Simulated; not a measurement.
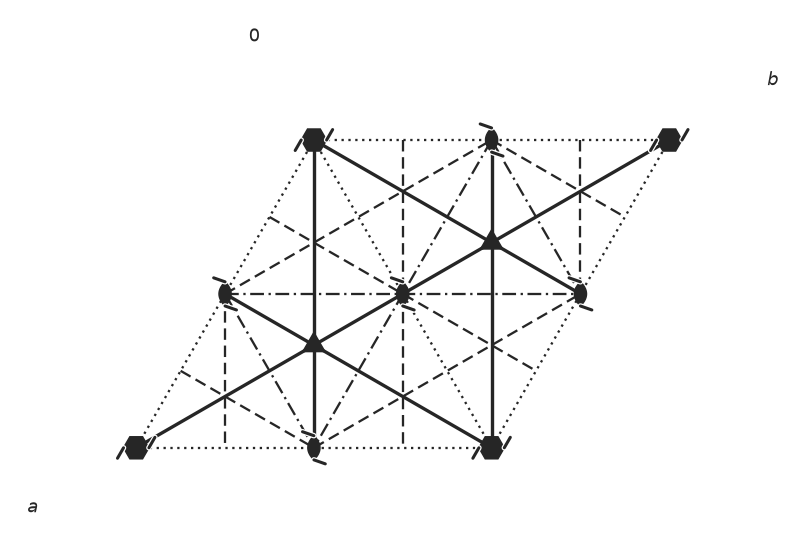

Symmetry elements of a space group, projected down c, computed from the operations of a computed or model structure of composition CuS, which need not be its known form.

Symbols follow the International Tables: origin at the upper left, the third axis towards the viewer; heavy, dashed, dotted, dash-dotted and dash-dot-dot lines are mirror, in-plane glide, out-of-plane glide, diagonal (n; with arrows d) and double (e) glide planes seen edge on; arrows at the rim are 2 (full head) and 2₁ (half head) axes in the plane; the corner sign is a plane parallel to the page; fractions are heights. Handed screw axes carry their printed symbol instead of tails.

**Give the Hermann–Mauguin symbol and number.**

P6₃mc (No. 186); primitive hexagonal, point group 6mm, 12 general positions a cell.

**List the elements shown.**

6₃ axes along c at (0, 0); 3 axes along c at (1/3, 2/3), (2/3, 1/3); 2₁ axes along c at (0, 1/2), (1/2, 0), (1/2, 1/2); mirror planes holding c and [1 2 0] or [2 1 0] or [−1 1 0]; in-plane glide planes holding c and [1 2 0] or [2 1 0] or [−1 1 0]; c glide planes normal to a*, at x = 0; n glide planes normal to a*, at x = 1/2; c glide planes normal to b*, at y = 0; n glide planes normal to b*, at y = 1/2; c glide planes holding c and [1 1 0]; diagonal glide planes holding c and [1 1 0]. Heights repeat every half period; positions are (a, b) fractions, modulo 1.

**Write the general positions (in any order).**

x, y, z
x−y, x, z+1/2
−y, x−y, z
−x, −y, z+1/2
−x+y, −x, z
y, −x+y, z+1/2
y, x, z+1/2
x, x−y, z
x−y, −y, z+1/2
−y, −x, z
−x, −x+y, z+1/2
−x+y, y, z

Run time: the run behind this (4 atoms in its input) needed 92 s of wall time on 2 threads of Intel Xeon 6975P-C (Granite Rapids). The command was `dft run input.yaml --threads 2 --pin off --max-ram 3584MiB --backend cpu --events-out ev --progress --plain --runs-dir out`. The host was shared with other jobs. The program was a development build.
